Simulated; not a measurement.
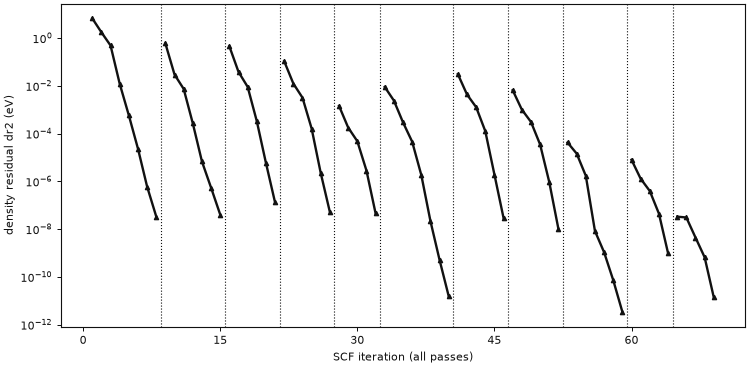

The plot shows the SCF iterations of a calculation: density residual dr2. Each stretch between dotted lines is the SCF of one geometry step of a relaxation. Passes 6, 9 and 11 re-solve the same geometry on a plane-wave basis chosen afresh for the new cell.

BaZrO$_{3}$ (5 atoms in the cell), run with an electronic-structure code.

```
crystal:
  lattice:
    - [4.08205, 0.0, 0.0]
    - [0.0, 4.08205, 0.0]
    - [0.0, 0.0, 4.08205]
  atoms:
    - { symbol: Ba, position: [0.5, 0.5, 0.5] }
    - { symbol: Zr, position: [0.0, 0.0, 0.0] }
    - { symbol: O, position: [0.0, 0.0, 0.5] }
    - { symbol: O, position: [0.5, 0.0, 0.0] }
    - { symbol: O, position: [0.0, 0.5, 0.0] }
  symmetry: { tolerance: 0.0003 }
kpoints:
  mp_grid: { grid: [5, 5, 5], shift: [0, 0, 0] }
magnetization:
  spin_polarized: false
scf:
  occupations: { method: fermi_dirac }
  max_iter: 100
hamiltonian:
  pseudopotentials: { kind: paw }
  xc: pbe
  hubbard: { sites: [{ species: Zr, l: d, u_eff: 40.0 }] }
basis:
  ecutwfc: 420
output:
  forces: true
  stress: true
  eigenvalues: true
relax:
  max_steps: 40
  cell: {}
```

Run as:
```bash
dft run input.yaml --threads 1 --pin off --max-ram 2560MiB --backend cpu --events-out ev --progress --plain --runs-dir out
```

Q: Did the calculation converge?

A: It converged, after 69 iterations in all. There are 11 passes, of 8, 7, 6, 6, 5, 8, 6, 6, 7, 5 and 5 iterations. In pass 1, the residual falls at every step. The relaxation met its thresholds.

Q: Is anything amiss with this input?

A: The input holds a fault (an enormous or negative U). The SCF closed all the same, which doesn't make the results meaningful for the real system.

The run behind this (5 atoms in its input) took 23 s of wall time on one thread (processor not recorded). The program was a development build.
